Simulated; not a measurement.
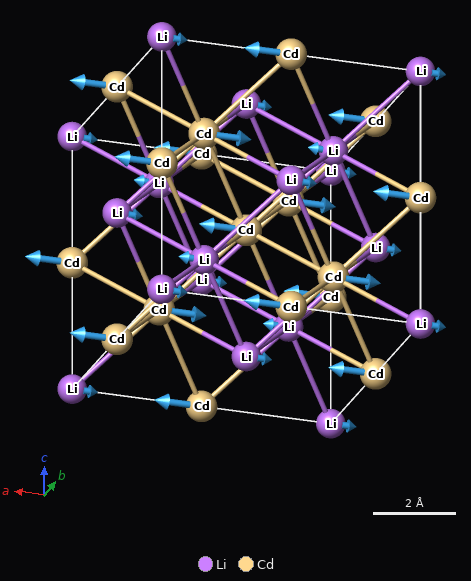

The lowest optical mode of a crystal of LiCd (a generated structure), space group Fd-3m (No. 227), at the zone centre. The blue arrows are the displacements of the atoms (eigenvector over the root of the mass), of arbitrary overall length and sign. Style: ball-and-stick. Shown: the conventional cell (4 times the calculation's cell), from a free direction. Lengths and directions refer to the drawn axes.

The calculation used DFT PBE, scalar-relativistic, plane waves, PAW.

Input file:
```yaml
crystal:
  lattice:
    - [0.0, 3.3684424452, 3.3684424452]
    - [3.3684424452, 0.0, 3.3684424452]
    - [3.3684424452, 3.3684424452, 0.0]
  atoms:
    - { symbol: Li, position: [0.0, 0.0, 0.0] }
    - { symbol: Li, position: [0.25, 0.25, 0.25] }
    - { symbol: Cd, position: [0.5, 0.5, 0.5] }
    - { symbol: Cd, position: [0.75, 0.75, 0.75] }
basis:
  ecutwfc: 420
kpoints:
  mp_grid: { grid: [12, 12, 12] }
hamiltonian:
  xc: pbe
scf:
  occupations: { method: fermi_dirac, width: 0.15 }
output:
  eigenvalues: true
phonons:
  method: dfpt
  eigenvectors: true
  qmesh: [2, 2, 2]
  temperatures: { t_max: 1000, t_step: 100 }
  qpath:
    path:
      - [[0.0, 0.0, 0.0], [0.5, 0.0, 0.5], [0.625, 0.25, 0.625]]
      - [[0.375, 0.375, 0.75], [0.0, 0.0, 0.0], [0.5, 0.5, 0.5], [0.5, 0.25, 0.75], [0.5, 0.0, 0.5]]
    npoints: 8
```

Command:
```bash
dft run input.yaml --threads 1 --pin off --max-ram 2560MiB --backend cpu --events-out ev --progress --plain --runs-dir out
```

The frequencies depend somewhat on the k-mesh and the smearing.

**Is the structure stable against all modes at this point?**

Yes: this softest mode has a real frequency, and so have all others here. That speaks for this wave vector alone: the rest of the zone isn't judged here. This is the T₂g mode (triply degenerate; one member of the set is drawn) at 110 cm⁻¹, the lowest optical level, Raman-active by symmetry. All motion is along a; atoms of one kind move against one another, with no net shift of any sublattice; the kinetic energy is shared as Cd 99 %, Li 1 %.

Timing: the PBE phonon run behind this took 12 min (wall time) on one thread of Intel Xeon at 2.7 GHz, with a peak memory of 1.8 GiB. The host was shared with other jobs. The program was a development build.
